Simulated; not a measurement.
Geometry relaxation, with input and output: GaP (part 2 of 2)

GaP (Pnma, 8 atoms in the cell); DFT PBE, scalar-relativistic, plane waves, PAW, no spin polarisation; cutoff 420 eV, 4×8×4 k-mesh, Gaussian smearing of 0.02 eV. The structure was made by a generator, so it may or may not be a known phase.

Geometry of the input (Å; fractional positions):
```
7.4119  0.0000  0.0000
0.0000  3.9764  0.0000
0.0000  0.0000  6.6266
Ga 0.8413  0.7500  0.4019
Ga 0.6587  0.2500  0.9019
Ga 0.3413  0.7500  0.0981
Ga 0.1587  0.2500  0.5981
P  0.8298  0.2500  0.6033
P  0.6702  0.7500  0.1033
P  0.3298  0.2500  0.8967
P  0.1702  0.7500  0.3967
```

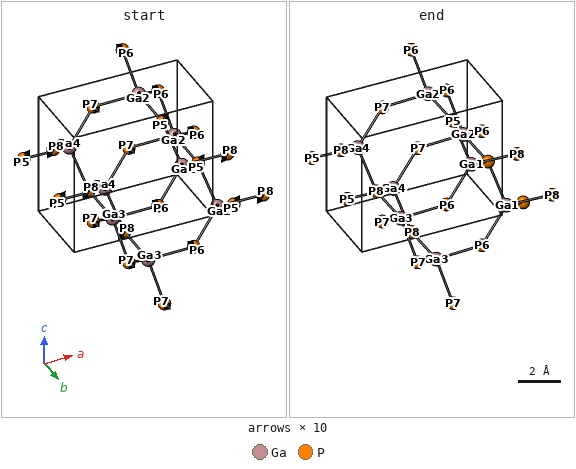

**Figure 1.** Before (left) and after (right) the relaxation, at one scale (ball-and-stick view of the cell of the calculation, repeated 1 × 2 × 1, with bonded neighbours outside it, seen at an oblique angle). The black arrows give the displacements (without the part carried along by the change of the cell), magnified 10 times. The largest moves relative to the cell, 0.055 Å, are those of P5, P6, P7 and P8. By element the largest moves are P 0.055 Å, Ga 0.019 Å. The volume changes by +0.2 %, with a 7.412 → 7.515 Å (+1.4 %), b 3.976 → 3.943 Å (−0.8 %), c 6.627 → 6.603 Å (−0.4 %). Among the contacts that change: Ga1–P8 2.438 → 2.444 Å. Among the angles that change: Ga2–P5–Ga4 123.5° → 126.3°. The space group stays Pnma (No. 62). Over 5 geometry steps the energy falls by 6.7 meV per cell of the calculation. Largest force component: 0.047 eV/Å at the start, 0.0031 eV/Å at the end. Pressure: −0.02 GPa at the start and 0.02 GPa at the end. The line search rejected the trial step at point 4 (counted from 0) and went back. A last SCF at the same geometry on a re-selected plane-wave basis shifts the energy by −0.1 meV per cell of the calculation. (Atoms are counted from 1 in the order of the input.)

```
basis re-selected at this cell: Δ(F+E_penalty+E_count) = -1.095e-4 eV, ΔP = +0.001 GPa vs the last step (what re-selecting the basis moved, of the pressure what is left beyond the Pulay correction that the steps carried, after the strain that the cell walked since its last selection, with what the two solves' SCF thresholds leave and, on support functions, any second-order correction that the steps lacked; it is no measure of the basis error at this ecutwfc). The dense FFT grid was sized anew with the basis: this SCF ran on 54×27×45 points, the steps before it on 50×27×45, so part of this shift can come from that change (see relax.cell in the input reference). This SCF's stress stands 2.74e-2 GPa from its target on what of the cell is left free (relax.cell.stress_tol is 5.00e-2 GPa) and its largest allowed force component is 3.12e-3 eV/Å (relax.f_tol is 1.00e-2 eV/Å): within both
SCF converged after 6 iterations
Free energy (F): -18156.946811 eV
Harris-Foulkes:  -18156.946811 eV  (|F-HF|=3.31e-10)
Internal energy: -18156.946811 eV  (E = F + TS)
E sigma→0 (E₀):  -18156.946811 eV
Fermi energy:    5.616540 eV
--- Per-component energies (eV) ---
  E_band       = -374.719579
  E_kinetic    = 740.314574
  E_local      = -9989.416887  (includes V_loc(G=0)·N_el)
  E_nonlocal   = 1835.639553
  E_hartree    = 4594.165314
  E_xc         = -520.084492
  E_vxc        = -471.912807  (∫ρ·V_xc dr)
  E_paw        = -10234.334377  (= ΣΔE_a)
  E_vpaw       = -1677.674295  (= ΣTr[D̂ρ^β])
  E_aug_tail   = -0.000440  (compensation charges beyond the density's cutoff)
  E_ewald      = -4583.230056
  E_smearing   = -0.000000  (= −TS)
  E_closure    = 0.000000  (closes the sum)
  Σ components = -18156.946811   (vs F -18156.946811, Δ=0.00e0)
--- Forces (eV/Å), atoms counted from 1 ---
  atom   1  Ga    -0.00061679     0.00000000     0.00228242
  atom   2  Ga     0.00061679     0.00000000     0.00228242
  atom   3  Ga    -0.00061679     0.00000000    -0.00228242
  atom   4  Ga     0.00061679     0.00000000    -0.00228242
  atom   5  P      0.00312188     0.00000000    -0.00205684
  atom   6  P     -0.00312188     0.00000000    -0.00205684
  atom   7  P      0.00312188     0.00000000     0.00205684
  atom   8  P     -0.00312188     0.00000000     0.00205684
  max |Σ_I F_I| component: 0.00e0 eV/Å
--- Stress (GPa, compression-positive) ---
        0.019497       0.000000       0.000000
        0.000000       0.000449       0.000000
        0.000000       0.000000       0.027418
  P = ⅓ Tr σ = 0.0158 GPa (0.158 kbar)
--- Band table (eV; the first three rows and the last of 45) ---
  k-point 0: bands = ["-9.6180", "-9.5882", "-9.5183", "-9.5050", "-9.4977", "-9.4813", "-9.4810", "-9.4795", "-9.4700", "-9.4623", "-9.4551", "-9.4524", "-9.4464", "-9.4458", "-9.4262", "-9.4219", "-9.4010", "-9.4009", "-9.3774", "-9.3747", "-7.0526", "-5.8297", "-5.2245", "-4.2032", "-1.1410", "-1.1218", "0.8705", "1.1409", "1.6941", "2.3993", "3.5183", "3.8872", "4.4890", "4.5687", "4.6115", "5.1079", "6.4129", "6.5375", "6.8496", "7.8860", "8.3231", "9.0094", "9.1178", "9.2989"]
  k-point 1: bands = ["-9.6141", "-9.5933", "-9.5215", "-9.5133", "-9.4942", "-9.4756", "-9.4752", "-9.4752", "-9.4748", "-9.4587", "-9.4558", "-9.4543", "-9.4481", "-9.4476", "-9.4255", "-9.4226", "-9.4010", "-9.4006", "-9.3769", "-9.3751", "-6.9209", "-6.0861", "-5.0856", "-4.3231", "-1.5361", "-0.1393", "0.0426", "1.9937", "2.2040", "2.5300", "3.3073", "3.3122", "4.0307", "4.0776", "4.3177", "4.8839", "6.6033", "6.7651", "7.6646", "7.6820", "8.4411", "8.4997", "9.1996", "9.7153"]
  k-point 2: bands = ["-9.6043", "-9.6043", "-9.5220", "-9.5220", "-9.4851", "-9.4851", "-9.4698", "-9.4698", "-9.4651", "-9.4651", "-9.4546", "-9.4546", "-9.4503", "-9.4503", "-9.4240", "-9.4240", "-9.4006", "-9.4006", "-9.3759", "-9.3759", "-6.5570", "-6.5570", "-4.7162", "-4.7162", "-1.0660", "-1.0660", "1.6086", "1.6086", "2.7104", "2.7104", "2.8813", "2.8813", "3.6386", "3.6386", "4.4178", "4.4178", "6.7463", "6.7463", "7.7930", "7.7930", "8.7557", "8.7557", "9.9454", "9.9454"]
  k-point 44: bands = ["-9.5835", "-9.5835", "-9.5835", "-9.5835", "-9.4766", "-9.4766", "-9.4766", "-9.4766", "-9.4495", "-9.4495", "-9.4495", "-9.4495", "-9.4241", "-9.4241", "-9.4241", "-9.4241", "-9.3926", "-9.3926", "-9.3926", "-9.3926", "-4.9224", "-4.9224", "-4.9224", "-4.9224", "-1.1979", "-1.1979", "-1.1979", "-1.1979", "2.7161", "2.7161", "2.7161", "2.7161", "3.0855", "3.0855", "3.0855", "3.0855", "7.2623", "7.2623", "7.2623", "7.2623", "9.2764", "9.2764", "9.2764", "9.2764"]
--- Relaxed structure (6 steps of the walk, 5 accepted, 1 SCFs on fresh bases) ---
  F+E_penalty+E_count = -18156.94681101 eV   max|allowed force component| = 3.122e-3 eV/Å   (the final SCF, on the basis selected at the relaxed cell)
  cell:  # Å, volume = 195.6306 Å³
    - [7.514575642278514, 0.0, 0.0]
    - [0.0, 3.9428002989358784, 0.0]
    - [0.0, 0.0, 6.602792409288857]
  atoms:
    - { symbol: Ga, position: [0.8406719660307587, 0.75, 0.40475725599293916] }
    - { symbol: Ga, position: [0.6593280339692414, 0.25, 0.9047572559929389] }
    - { symbol: Ga, position: [0.3406719660307587, 0.75, 0.0952427440070608] }
    - { symbol: Ga, position: [0.15932803396924133, 0.25, 0.5952427440070608] }
    - { symbol: P, position: [0.8343702937498648, 0.25, 0.6099296617922744] }
    - { symbol: P, position: [0.6656297062501352, 0.75, 0.10992966179227424] }
    - { symbol: P, position: [0.33437029374986493, 0.25, 0.8900703382077255] }
    - { symbol: P, position: [0.16562970625013507, 0.75, 0.3900703382077257] }
```

Trajectory as extended XYZ (Å, eV, eV/Å), 7 frames, from step=1 to step=7
```
8
Lattice="7.4119 0.0000 0.0000 0.0000 3.9764 0.0000 0.0000 0.0000 6.6266" Properties=species:S:1:pos:R:3:forces:R:3 step=1 energy=-18156.93997 pressure_GPa=-0.02
Ga    6.2357    2.9823    2.6635   -0.0035   0.0000  -0.0259
Ga    4.8822    0.9941    5.9769    0.0035   0.0000  -0.0259
Ga    2.5297    2.9823    0.6498   -0.0035   0.0000   0.0259
Ga    1.1762    0.9941    3.9631    0.0035   0.0000   0.0259
P     6.1506    0.9941    3.9982   -0.0151   0.0000   0.0471
P     4.9673    2.9823    0.6849    0.0151   0.0000   0.0471
P     2.4446    0.9941    5.9418   -0.0151   0.0000  -0.0471
P     1.2613    2.9823    2.6285    0.0151   0.0000  -0.0471
8
Lattice="7.4396 0.0000 0.0000 0.0000 3.9503 0.0000 0.0000 0.0000 6.6450" Properties=species:S:1:pos:R:3:forces:R:3 step=2 energy=-18156.94379 pressure_GPa=-0.03
Ga    6.2640    2.9627    2.6705   -0.0027   0.0000   0.0137
Ga    4.8953    0.9876    5.9930    0.0027   0.0000   0.0137
Ga    2.5443    2.9627    0.6520   -0.0027   0.0000  -0.0137
Ga    1.1755    0.9876    3.9745    0.0027   0.0000  -0.0137
P     6.1755    0.9876    4.0227    0.0244   0.0000  -0.0086
P     4.9839    2.9627    0.7002   -0.0244   0.0000  -0.0086
P     2.4557    0.9876    5.9448    0.0244   0.0000   0.0086
P     1.2641    2.9627    2.6223   -0.0244   0.0000   0.0086
8
Lattice="7.4591 0.0000 0.0000 0.0000 3.9471 0.0000 0.0000 0.0000 6.6353" Properties=species:S:1:pos:R:3:forces:R:3 step=3 energy=-18156.94478 pressure_GPa=-0.01
Ga    6.2803    2.9603    2.6678   -0.0061   0.0000   0.0095
Ga    4.9084    0.9868    5.9855    0.0061   0.0000   0.0095
Ga    2.5508    2.9603    0.6498   -0.0061   0.0000  -0.0095
Ga    1.1788    0.9868    3.9675    0.0061   0.0000  -0.0095
P     6.1980    0.9868    4.0210    0.0154   0.0000  -0.0011
P     4.9906    2.9603    0.7033   -0.0154   0.0000  -0.0011
P     2.4685    0.9868    5.9320    0.0154   0.0000   0.0011
P     1.2611    2.9603    2.6143   -0.0154   0.0000   0.0011
8
Lattice="7.5123 0.0000 0.0000 0.0000 3.9455 0.0000 0.0000 0.0000 6.6056" Properties=species:S:1:pos:R:3:forces:R:3 step=4 energy=-18156.94647 pressure_GPa=-0.04
Ga    6.3197    2.9591    2.6679   -0.0080   0.0000   0.0124
Ga    4.9488    0.9864    5.9707    0.0080   0.0000   0.0124
Ga    2.5635    2.9591    0.6350   -0.0080   0.0000  -0.0124
Ga    1.1926    0.9864    3.9378    0.0080   0.0000  -0.0124
P     6.2640    0.9864    4.0235    0.0027   0.0000  -0.0100
P     5.0044    2.9591    0.7207   -0.0027   0.0000  -0.0100
P     2.5078    0.9864    5.8850    0.0027   0.0000   0.0100
P     1.2483    2.9591    2.5821   -0.0027   0.0000   0.0100
8
Lattice="7.5161 0.0000 0.0000 0.0000 3.9380 0.0000 0.0000 0.0000 6.6075" Properties=species:S:1:pos:R:3:forces:R:3 step=5 energy=-18156.94633 pressure_GPa=0.04 accepted=F
Ga    6.3112    2.9535    2.6773    0.0127   0.0000  -0.0014
Ga    4.9630    0.9845    5.9811   -0.0127   0.0000  -0.0014
Ga    2.5532    2.9535    0.6265    0.0127   0.0000   0.0014
Ga    1.2049    0.9845    3.9302   -0.0127   0.0000   0.0014
P     6.2781    0.9845    4.0336   -0.0185   0.0000   0.0175
P     4.9961    2.9535    0.7298    0.0185   0.0000   0.0175
P     2.5201    0.9845    5.8777   -0.0185   0.0000  -0.0175
P     1.2380    2.9535    2.5740    0.0185   0.0000  -0.0175
8
Lattice="7.5146 0.0000 0.0000 0.0000 3.9428 0.0000 0.0000 0.0000 6.6028" Properties=species:S:1:pos:R:3:forces:R:3 step=6 energy=-18156.94670 pressure_GPa=0.02
Ga    6.3173    2.9571    2.6725   -0.0007   0.0000   0.0023
Ga    4.9546    0.9857    5.9739    0.0007   0.0000   0.0023
Ga    2.5600    2.9571    0.6289   -0.0007   0.0000  -0.0023
Ga    1.1973    0.9857    3.9303    0.0007   0.0000  -0.0023
P     6.2699    0.9857    4.0272    0.0031   0.0000  -0.0021
P     5.0019    2.9571    0.7258   -0.0031   0.0000  -0.0021
P     2.5127    0.9857    5.8769    0.0031   0.0000   0.0021
P     1.2446    2.9571    2.5756   -0.0031   0.0000   0.0021
8
Lattice="7.5146 0.0000 0.0000 0.0000 3.9428 0.0000 0.0000 0.0000 6.6028" Properties=species:S:1:pos:R:3:forces:R:3 step=7 energy=-18156.94681 pressure_GPa=0.02
Ga    6.3173    2.9571    2.6725   -0.0006   0.0000   0.0023
Ga    4.9546    0.9857    5.9739    0.0006   0.0000   0.0023
Ga    2.5600    2.9571    0.6289   -0.0006   0.0000  -0.0023
Ga    1.1973    0.9857    3.9303    0.0006   0.0000  -0.0023
P     6.2699    0.9857    4.0272    0.0031   0.0000  -0.0021
P     5.0019    2.9571    0.7258   -0.0031   0.0000  -0.0021
P     2.5127    0.9857    5.8769    0.0031   0.0000   0.0021
P     1.2446    2.9571    2.5756   -0.0031   0.0000   0.0021
```

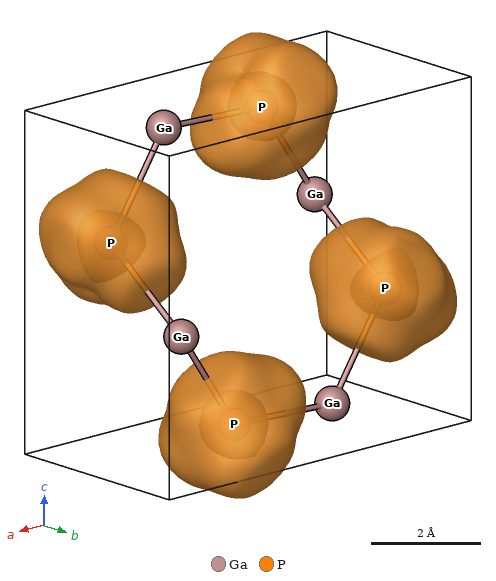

**Figure 2.** Isosurface of the ELF at 0.65 (orange), seen at an oblique angle. Only the valence region is drawn (cores and ρ < 0.01 e/Å³ removed). Sticks mark near contacts. The outline is the cell set on symmetry axes. Along the contacts the grid gives the following. Ga–P (2.35 Å): the ELF is about 0.75 at the midpoint. Ga–P (2.39 Å): the ELF is about 0.75 at the midpoint. The plotted fields are those of the smooth pseudo-waves, so they aren't physical inside the PAW spheres.

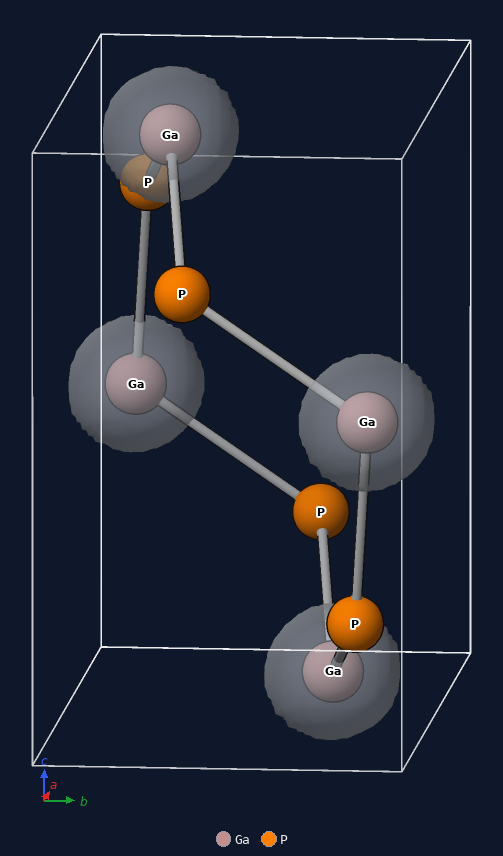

**Figure 3.** Isosurface of the valence electron density at 1 e/Å³ (grey), seen at an oblique angle. Sticks mark near contacts. The outline is the cell set on symmetry axes. At this value the density breaks into separate islands; it holds about 50 % of the electrons treated as valence (semicore included). It is pinched off along the Ga–P (2.35 Å), Ga–P (2.39 Å) and Ga–P (2.44 Å) contacts. On the grid the lowest density along these lines, outside the cores, is 0.54 e/Å³ (Ga–P, 2.35 Å), 0.5 e/Å³ (Ga–P, 2.39 Å) and 0.45 e/Å³ (Ga–P, 2.44 Å).

Summary

| quantity | value |
| --- | --- |
| outcome | converged |
| space group (tolerance 0.01 Å) | Pnma (62) |
| electrons treated | 72 |
| free energy | −18156.9468 eV |
| Fermi energy | 5.617 eV |
| gap on the k-point mesh | 1.02 eV |
| pressure | 0.02 GPa |
| final volume | 195.63 Å³ |
| largest force (length of the vector) at the end | 0.004 eV/Å |
| final cell | a = 7.515 Å, b = 3.943 Å, c = 6.603 Å, α = 90.00°, β = 90.00°, γ = 90.00° |
| wall time | 3.2 min |
| peak memory | 0.59 GiB |

Hardware used: one thread of Arm Neoverse V2. The host was shared, and the program was a development build.
